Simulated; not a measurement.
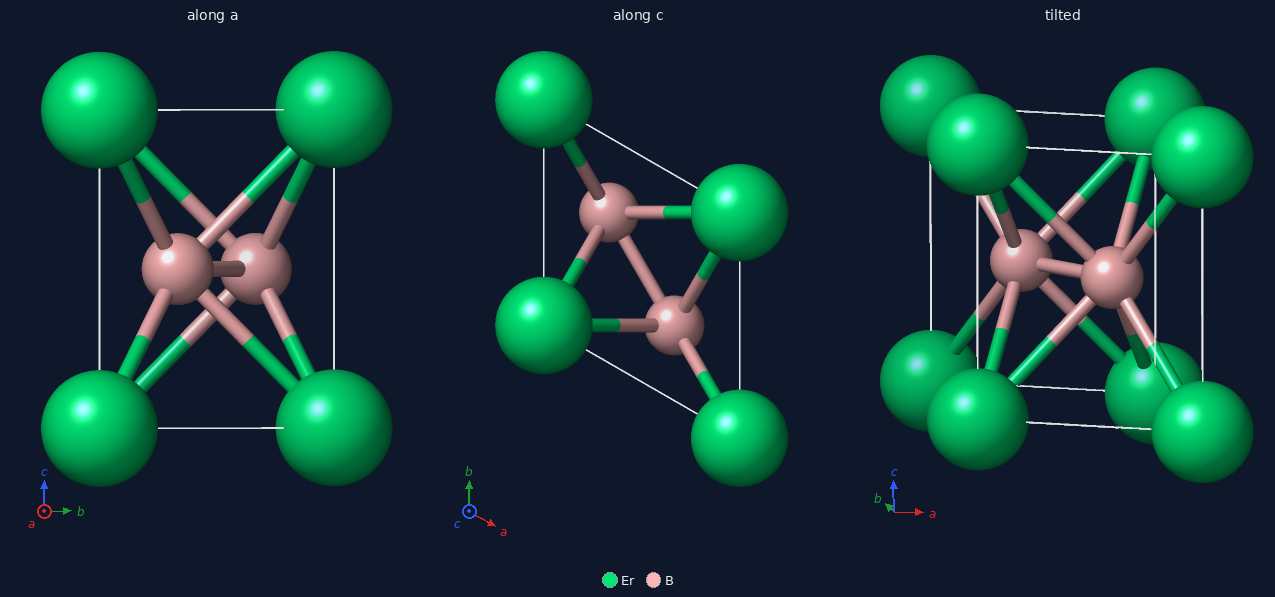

The structure above is drawn in ball-and-stick style and viewed along the a axis, along the c axis and slightly off an axis. The parallelepiped is the unit cell.

Unit-cell dimensions: a = 3.30 Å, b = 3.30 Å, c = 3.88 Å, α = 89.79°, β = 90.11°, γ = 119.97°.

Contacts drawn as bonds: B–B up to 1.95 Å, B–Er up to 3.42 Å (cut-off distances).

Which compound is drawn?

ErB2. The cell holds 1 Er, 2 B, counting shared atoms by their share.

What structure would it have without the distortion?

Strictly the space group is C2/m (No. 12, within 0.01 Å). It is a distorted form of a primitive hexagonal structure, space group P6/mmm (No. 191) within 0.25 Å: AlB₂ type.

The initial geometry was a structure type known for this compound. The cell was then strained or its atoms displaced on purpose. It was set up as input for a calculation with the program.

The PBE fixed-volume relaxation behind this (3 atoms in its input) was stopped at its time limit after 1.8 min of wall time on 2 threads (processor not recorded). The program was a development build.
